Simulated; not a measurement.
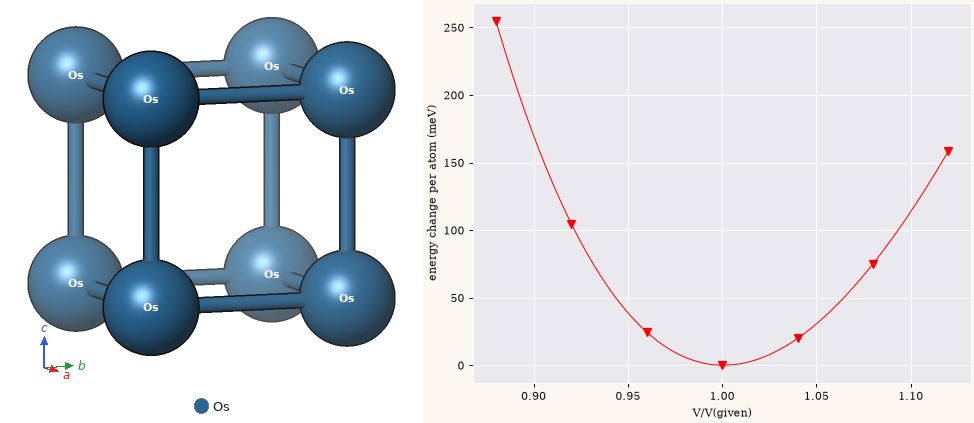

The plot gives the computed energy change per atom against V/V(given) for Os, space group Pm-3m (No. 221). The conventional cell is drawn beside the plot.

Structure:
```
CELL_PARAMETERS angstrom
2.56521 0.00000 0.00000
0.00000 2.56521 0.00000
0.00000 0.00000 2.56521
ATOMIC_POSITIONS crystal
Os 0.00000 0.00000 0.00000
```

Computed with an electronic-structure code: plane-wave DFT, scalar-relativistic PAW made under PBE with cores redone for the functional, no dispersion; the given relaxed cell is scaled uniformly, energy at zero smearing counts from the unscaled cell, pressure at the given Fermi-Dirac smearing is positive in compression. Level: revPBE, no spin polarisation.

wave cutoff 420 eV; smearing width 0.1 eV; k mesh 14×14×14.

V(given) is 16.88 Å³/atom.

From this curve and the settings, what does the calculation give for the pressure at the same points?

The pressure falls from 45.55 GPa at V/V(given) 0.88 to −22.32 GPa at 1.12, and changes sign near 1.00.

```csv
V/V(given),pressure (GPa)
0.88,45.55
0.92,27.02
0.96,12.23
1.00,0.44
1.04,-8.96
1.08,-16.43
1.12,-22.32
```

Run times: 7 timed runs behind this (revPBE equation of state) took 1.6 to 2.7 s of wall time each (median 1.9 s), on 2 threads (processor not recorded). The program was a development build.
